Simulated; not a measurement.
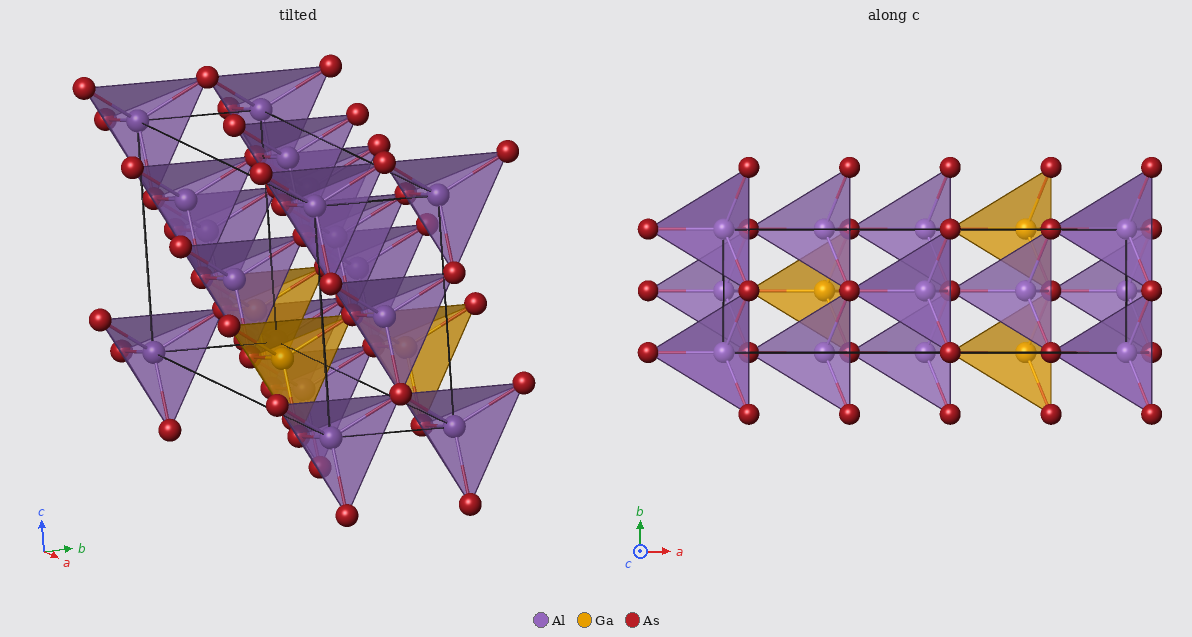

The crystal in a polyhedral representation, seen slightly off an axis and along the c axis. The parallelepiped is the conventional unit cell. Some neighbours outside the box are added.

Al$_{3}$GaAs$_{4}$, space group Cm (No. 8), a = 13.310 Å, b = 4.016 Å, c = 6.948 Å, α = 90.00°, β = 100.06°, γ = 90.00°. The model was built from a structure type filled with these elements by a generator (whether the compound takes this form wasn't checked). Earlier steps of the study may have refined or changed the cell and positions. It was run through an electronic-structure code as a DFT input.

This one geometry was computed with an electronic-structure code (DFT, plane waves, PAW) at five levels of theory: HSE06, PBE, PBE0, PBE with spin-orbit coupling and r2SCAN. It was relaxed beforehand with r2SCAN.

Question: Which level gives the highest pressure at this volume, and what does that say about its equilibrium volume?

Answer: Highest: PBE (2.1 GPa) and PBE with spin-orbit coupling (2.1 GPa), which points to the largest equilibrium volume. Lowest, with the smallest volume: HSE06 (0.3 GPa), PBE0 (0.1 GPa) and r2SCAN (0.0 GPa). Levels within 0.5 GPa of each other can't be told apart.

Question: How does the band gap change with the level of theory?

Answer: PBE with spin-orbit coupling: a gap of 1.29 eV, direct; PBE: a gap of 1.39 eV, direct; r2SCAN: a gap of 1.78 eV, indirect; HSE06: a gap of 2.07 eV, indirect; PBE0: a gap of 2.72 eV, indirect.

Question: Collect the results in a table.

Answer:
| level | cutoff (eV) | k-mesh of the run's cell | gap (eV) | pressure (GPa) |
| --- | --- | --- | --- | --- |
| HSE06 | 420 | 4×4×2 | 2.07 | 0.3 |
| PBE | 420 | 6×6×4 | 1.39 | 2.1 |
| PBE0 | 420 | 4×4×2 | 2.72 | 0.1 |
| PBE with spin-orbit coupling | 420 | 6×6×4 | 1.29 | 2.1 |
| r2SCAN | 500 | 6×6×4 | 1.78 | 0.0 |

Gaps are taken on the k-mesh, the band path or extra points of each run.

Cost: 5 timed runs behind this (inputs of 8 atoms) needed 43 s to 14 min of wall time each (median 3.3 min), on 4 threads of Intel Xeon at 2.5 GHz (Skylake/Cascade Lake). For example: PBE band structure, 43 s; r2SCAN single point, 59 s; PBE0 single point, 8.9 min; HSE06 single point, 14 min. Launch command: `dft run input.yaml --threads 4 --pin off --max-ram 6451MiB --backend cpu --events-out ev --progress --plain --runs-dir out`. The times give a sense of scale, and aren't a controlled comparison. The hosts were shared, so the times are rough. The program was a development build.
